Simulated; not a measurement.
Si128C127 (charge −2): single-point calculation (part 3 of 3)

The same run, continued: Si128C127 (defect cell, 255 atoms in the cell, total charge −2); DFT, HSE06, PAW, plane waves; cutoff 420 eV, 1×1×1 k-mesh, Fermi–Dirac smearing of 0.01 eV.

### Output, continued
```
  atom 183  C     -0.01086375     0.02214118    -0.00975854
  atom 184  C      0.00299709    -0.00000287     0.01914015
  atom 185  C      0.00928031    -0.01135648    -0.00982350
  atom 186  C      0.00085892    -0.00378547     0.00998606
  atom 187  C      0.02324517     0.00806020    -0.01369707
  atom 188  C      0.00186100    -0.00030339     0.01650604
  atom 189  C      0.01203944     0.02138730    -0.00906684
  atom 190  C     -0.00113433    -0.00026738     0.01947675
  atom 191  C      0.00762900     0.00463381    -0.00747764
  atom 192  C     -0.00035994    -0.00263667     0.01707622
  atom 193  C      0.00106441    -0.00084750    -0.00465181
  atom 194  C      0.00186889    -0.00063761     0.02224395
  atom 195  C     -0.00043252    -0.00316760    -0.00262860
  atom 196  C     -0.00128663    -0.00641126     0.01856127
  atom 197  C     -0.00043000    -0.00069079    -0.00581617
  atom 198  C     -0.00489414     0.00179387     0.02218748
  atom 199  C      0.00108857    -0.00000461    -0.00632377
  atom 200  C     -0.00003259     0.00122556     0.01913894
  atom 201  C     -0.00033220    -0.00327821    -0.01088441
  atom 202  C      0.00072290    -0.01487063     0.02847118
  atom 203  C     -0.00314943    -0.00306875    -0.01859582
  atom 204  C     -0.00508720     0.00821305     0.03265840
  atom 205  C     -0.00446477     0.00213957    -0.00734121
  atom 206  C     -0.00007820    -0.00015143     0.02249977
  atom 207  C     -0.00296537    -0.00123615    -0.00391015
  atom 208  C      0.00058843    -0.00062518     0.02054903
  atom 209  C      0.00259559    -0.00151222    -0.00260552
  atom 210  C      0.00221058    -0.00858789     0.02085994
  atom 211  C      0.00407387    -0.00157426    -0.01848590
  atom 212  C      0.00730388     0.00892991     0.03350866
  atom 213  C      0.00178075    -0.00958071    -0.01995803
  atom 214  C      0.00022366    -0.00376538     0.04577915
  atom 215  C     -0.00273248    -0.00087636    -0.00426554
  atom 216  C      0.00250048    -0.00706364     0.02404032
  atom 217  C      0.00347665    -0.00097550    -0.00690771
  atom 218  C      0.00588719     0.00221569     0.02297064
  atom 219  C      0.00419009     0.00129498    -0.00832028
  atom 220  C      0.00266840     0.00075210     0.02320850
  atom 221  C      0.00352143    -0.00094195    -0.00577611
  atom 222  C     -0.00096324    -0.00565134     0.02479958
  atom 223  C      0.00383628    -0.00113618    -0.00405601
  atom 224  C      0.00140365    -0.00075443     0.01970766
  atom 225  C     -0.00530424     0.00238155     0.00220554
  atom 226  C      0.00020289    -0.00144840     0.00765269
  atom 227  C     -0.00737158    -0.02234930     0.00345862
  atom 228  C     -0.00019850    -0.00161375     0.00519870
  atom 229  C      0.00693192    -0.05168219    -0.01359647
  atom 230  C     -0.00141597    -0.00211315     0.00731210
  atom 231  C     -0.06061074    -0.00006911     0.02412038
  atom 232  C     -0.00229854    -0.00120325     0.00712694
  atom 233  C     -0.01579569     0.01821828    -0.00513219
  atom 234  C     -0.00015123    -0.00114713     0.00875702
  atom 235  C     -0.00061345     0.01186921     0.00010438
  atom 236  C     -0.00031578    -0.00114376     0.00861272
  atom 237  C     -0.01127436    -0.06075324    -0.02028018
  atom 238  C      0.00059064    -0.00236479     0.00690834
  atom 239  C     -0.00030483    -0.00074542     0.00708302
  atom 240  C     -0.09637100     0.08058456    -0.03857705
  atom 241  C     -0.00128655     0.00003918     0.00777061
  atom 242  C     -0.02269787     0.00521349    -0.01153643
  atom 243  C      0.00221749    -0.00162384     0.00893871
  atom 244  C      0.00926612     0.00169215     0.00155154
  atom 245  C     -0.00076035    -0.00182280     0.00775526
  atom 246  C      0.07127484     0.01346057     0.02400209
  atom 247  C      0.00102162    -0.00113272     0.00572084
  atom 248  C      0.10048536     0.07119445    -0.03236546
  atom 249  C      0.00013074     0.00053693     0.00729064
  atom 250  C     -0.00239743    -0.01148515    -0.01002589
  atom 251  C     -0.00067562    -0.00139423     0.00822287
  atom 252  C      0.01267196     0.01550669    -0.00602535
  atom 253  C     -0.00144896    -0.00145158     0.00777626
  atom 254  C      0.02552950     0.00087071    -0.01239722
  atom 255  C     -0.00291286    -0.00254446     0.00847601
  max |Σ_I F_I| component: 2.08e-4 eV/Å
--- Charged-cell corrections in eV (Makov–Payne, q = -2.000 e, ε = 9.700) ---
  F (periodic)     = -113358.864687  (uncorrected; the corrections below are reported, never added to it)
  E_corr1          = +0.529939  (monopole, q²α_M/2εL)
  F Makov-Payne    = -113358.334748  (F + E_corr1; no measured alignment; for a localised charge, not one spread in a band: unchecked)
--- Band table (eV) ---
  k-point 0: bands = ["-8.0850", "-7.8047", "-7.6485", "-7.5048", "-7.4833", "-7.3544", "-7.2232", "-7.0767", "-7.0448", "-6.9960", ... 556 levels left out ..., "14.6340", "14.6834", "14.7040", "14.7066", "14.7332", "14.7650", "14.7747", "14.8008", "14.8255", "14.8718", "14.8941", "14.9241", "14.9365", "14.9419", "14.9482", "14.9826", "15.0033", "15.0326", "15.0539", "15.0673", "15.0949", "15.1064", "15.1236", "15.1433", "15.1758", "15.2046", "15.2498", "15.3032", "15.3287",
      "15.3515", "15.3855", "15.4164", "15.4499", "15.4564", "15.4889", "15.5107", "15.5349", "15.5825", "15.5995", "15.6156", "15.6535", "15.6987", "15.7247", "15.7578", "15.7741", "15.7932", "15.7996", "15.8147", "15.8479", "15.8878", "15.9061", "15.9176", "15.9270", "15.9410", "15.9553", "15.9671", "15.9803", "16.0120", "16.0385", "16.0590", "16.0818", "16.0904", "16.1022", "16.1121", "16.1154", "16.1353", "16.1446", "16.1558", "16.1812",
      "16.1983", "16.2103", "16.2419", "16.2726", "16.2822", "16.3002", "16.3213", "16.3383", "16.3498", "16.3636", "16.3791", "16.3871", "16.3955", "16.4237", "16.4575", "16.4923", "16.5093", "16.5318", "16.5525", "16.5660", "16.5739", "16.5978", "16.6140", "16.6376", "16.6530", "16.6837", "16.7357", "16.7519", "16.7734", "16.7806", "16.7949", "16.8122", "16.8466", "16.8586", "16.8668", "16.8755", "16.8988", "16.9152", "16.9444", "16.9775",
      "16.9954", "17.0181", "17.0299", "17.0531", "17.0775", "17.0939", "17.1100", "17.1503", "17.1537", "17.1712", "17.1875", "17.1957", "17.2037", "17.2237", "17.2392", "17.2541", "17.2867", "17.2982", "17.3066", "17.3166", "17.3390", "17.3480", "17.3603", "17.3680", "17.3788", "17.4176", "17.4268", "17.4404", "17.4512", "17.4763", "17.4884", "17.5039", "17.5228", "17.5481", "17.5667", "17.5890", "17.6004", "17.6024", "17.6411", "17.6566",
      "17.6766", "17.6931", "17.7209", "17.7358", "17.7486", "17.7807", "17.8057", "17.8196", "17.8363", "17.8519", "17.8709", "17.8833", "17.9108", "17.9415", "17.9599", "17.9695", "17.9796", "17.9948", "18.0016", "18.0196", "18.0278", "18.0330", "18.0477", "18.0581", "18.0668", "18.0772", "18.0880", "18.0980", "18.1060", "18.1139", "18.1189", "18.1313", "18.1430", "18.1505", "18.1655", "18.1761", "18.1846", "18.1892", "18.1993", "18.2087",
      "18.2182", "18.2331", "18.2462", "18.2641", "18.2779", "18.2961", "18.3120", "18.3405", "18.3492", "18.3670", "18.3792"]
--- Löwdin populations: 255 sites ---
  site symbol       q [e]
     0     Si      2.9043
     1     Si      2.9020
     2     Si      2.9058
     3     Si      2.9013
     4     Si      2.9037
     5     Si      2.9005
     6     Si      2.9043
     7     Si      2.9033
     8     Si      2.9047
     9     Si      2.9029
    10     Si      2.9050
    11     Si      2.8999
    12     Si      2.9020
    13     Si      2.9019
    14     Si      2.9046
    15     Si      2.9028
    16     Si      2.9058
    17     Si      2.9014
    18     Si      2.9043
    19     Si      2.8999
    20     Si      2.8931
    21     Si      2.9028
    22     Si      2.9021
    23     Si      2.9056
    24     Si      2.9037
    25     Si      2.9006
    26     Si      2.9019
    27     Si      2.9019
    28     Si      2.9020
    29     Si      2.9056
    30     Si      2.9045
    31     Si      2.9028
    32     Si      2.9173
    33     Si      2.9144
    34     Si      2.9179
    35     Si      2.9093
    36     Si      2.9170
    37     Si      2.9165
    38     Si      2.9178
    39     Si      2.9162
    40     Si      2.9179
    41     Si      2.9065
    42     Si      2.9168
    43     Si      2.9136
    44     Si      2.9173
    45     Si      2.9166
    46     Si      2.9181
    47     Si      2.9155
    48     Si      2.9177
    49     Si      2.9095
    50     Si      2.9167
    51     Si      2.9139
    52     Si      2.9150
    53     Si      2.9243
    54     Si      2.9175
    55     Si      2.9162
    56     Si      2.9171
    57     Si      2.9164
    58     Si      2.9173
    59     Si      2.9168
    60     Si      2.9176
    61     Si      2.9160
    62     Si      2.9180
    63     Si      2.9160
    64     Si      2.9179
    65     Si      2.9164
    66     Si      2.9168
    67     Si      2.9156
    68     Si      2.9218
    69     Si      2.9162
    70     Si      2.9112
    71     Si      2.9159
    72     Si      2.9183
    73     Si      2.9162
    74     Si      2.9176
    75     Si      2.9168
    76     Si      2.9225
    77     Si      2.9163
    78     Si      3.4112
    79     Si      2.9164
    80     Si      2.9214
    81     Si      2.9167
    82     Si      2.9210
    83     Si      2.9166
    84     Si      2.9176
    85     Si      2.9164
    86     Si      2.9111
    87     Si      2.9160
    88     Si      2.9209
    89     Si      2.9167
    90     Si      2.9186
    91     Si      2.9175
    92     Si      2.9186
    93     Si      2.9163
    94     Si      2.9211
    95     Si      2.9167
    96     Si      2.9031
    97     Si      2.9032
    98     Si      2.9142
    99     Si      2.9029
   100     Si      2.8949
   101     Si      2.9025
   102     Si      2.9023
   103     Si      2.9022
   104     Si      2.9121
   105     Si      2.9030
   106     Si      3.3337
   107     Si      2.9024
   108     Si      2.9069
   109     Si      2.9023
   110     Si      2.9070
   111     Si      2.9029
   112     Si      2.9139
   113     Si      2.9029
   114     Si      3.3231
   115     Si      2.9024
   116     Si      3.3887
   117     Si      2.9028
   118     Si      2.9222
   119     Si      2.9023
   120     Si      2.8973
   121     Si      2.9024
   122     Si      2.9074
   123     Si      2.9023
   124     Si      2.9215
   125     Si      2.9024
   126     Si      2.9071
   127     Si      2.9029
   128      C      5.0120
   129      C      5.0126
   130      C      5.0122
   131      C      5.0118
   132      C      5.0127
   133      C      5.0145
   134      C      5.0129
   135      C      5.0116
   136      C      5.0119
   137      C      5.0105
   138      C      5.0127
   139      C      5.0138
   140      C      5.0131
   141      C      5.0096
   142      C      5.0121
   143      C      5.0124
   144      C      5.0122
   145      C      5.0117
   146      C      5.0127
   147      C      5.0136
   148      C      5.0133
   149      C      5.0023
   150      C      5.0138
   151      C      5.0077
   152      C      5.0127
   153      C      5.0148
   154      C      5.0132
   155      C      5.0094
   156      C      5.0137
   157      C      5.0078
   158      C      5.0121
   159      C      5.0123
   160      C      5.0122
   161      C      5.0123
   162      C      5.0099
   163      C      5.0135
   164      C      5.0125
   165      C      5.0141
   166      C      5.0101
   167      C      5.0127
   168      C      5.0109
   169      C      5.0125
   170      C      4.9870
   171      C      5.0131
   172      C      5.0148
   173      C      5.0136
   174      C      5.0116
   175      C      5.0126
   176      C      5.0099
   177      C      5.0135
   178      C      4.9871
   179      C      5.0130
   180      C      5.0010
   181      C      5.0134
   182      C      5.0110
   183      C      5.0117
   184      C      5.0124
   185      C      5.0141
   186      C      5.0148
   187      C      5.0136
   188      C      5.0112
   189      C      5.0118
   190      C      5.0114
   191      C      5.0125
   192      C      5.0233
   193      C      5.0256
   194      C      5.0239
   195      C      5.0302
   196      C      5.0232
   197      C      5.0231
   198      C      5.0217
   199      C      5.0233
   200      C      5.0209
   201      C      5.0235
   202      C      5.0257
   203      C      5.0284
   204      C      5.0221
   205      C      5.0231
   206      C      5.0215
   207      C      5.0239
   208      C      5.0240
   209      C      5.0299
   210      C      5.0260
   211      C      5.0285
   212      C      5.0319
   213      C      5.0189
   214      C      5.0216
   215      C      5.0218
   216      C      5.0232
   217      C      5.0231
   218      C      5.0221
   219      C      5.0231
   220      C      5.0216
   221      C      5.0217
   222      C      5.0214
   223      C      5.0239
   224      C      5.0225
   225      C      5.0232
   226      C      5.0298
   227      C      5.0247
   228      C      4.9785
   229      C      5.0237
   230      C      5.0215
   231      C      5.0241
   232      C      5.0229
   233      C      5.0243
   234      C      5.0239
   235      C      5.0233
   236      C      4.9779
   237      C      5.0237
   238      C      5.0241
   239      C      5.0061
   240      C      5.0242
   241      C      5.0103
   242      C      5.0242
   243      C      5.0219
   244      C      5.0232
   245      C      5.0222
   246      C      5.0240
   247      C      5.0085
   248      C      5.0241
   249      C      5.0147
   250      C      5.0236
   251      C      5.0226
   252      C      5.0243
   253      C      5.0105
   254      C      5.0242
  spilling = 0.010364 (of n_electrons = 1022.000000)
```

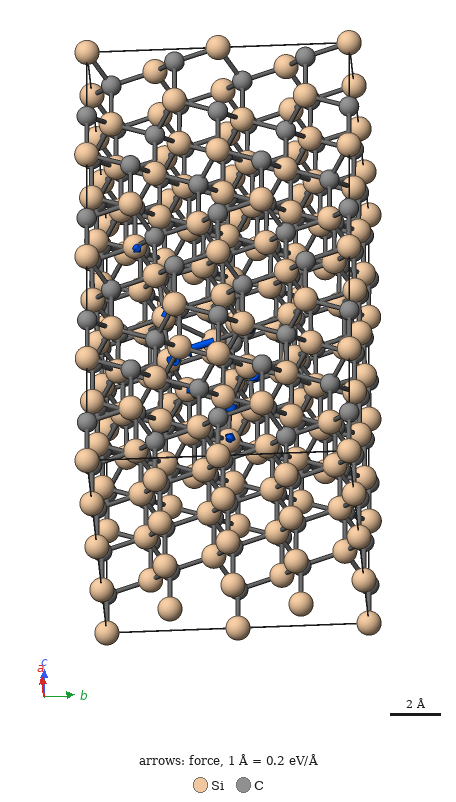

Fig. 1: Forces on the atoms as blue arrows (ball-and-stick view of the cell of the calculation, seen at an oblique angle); the smallest are left out. The largest act on Si117 (0.33 eV/Å); Si79 (0.16 eV/Å); Si115 (0.15 eV/Å); C150 (0.15 eV/Å), among others. Atoms are counted from 1 in the order of the input and aren't labelled in the picture. 

### Results in brief

| quantity | value |
| --- | --- |
| outcome | converged |
| electrons treated | 1022 |
| free energy | −113358.8647 eV |
| Fermi energy | 11.576 eV |
| largest force (length of the vector) | 0.331 eV/Å |
| hardware | 1 × NVIDIA GB300 Max-Q, 32 threads of Arm Neoverse-V2, 180 GiB of memory available, shared host |
| wall time | 2.6 min (CPU time 20 min) |
| peak memory | 13 GiB |

The k-point mesh may be coarse for a cell of this size, so the results may not be converged.
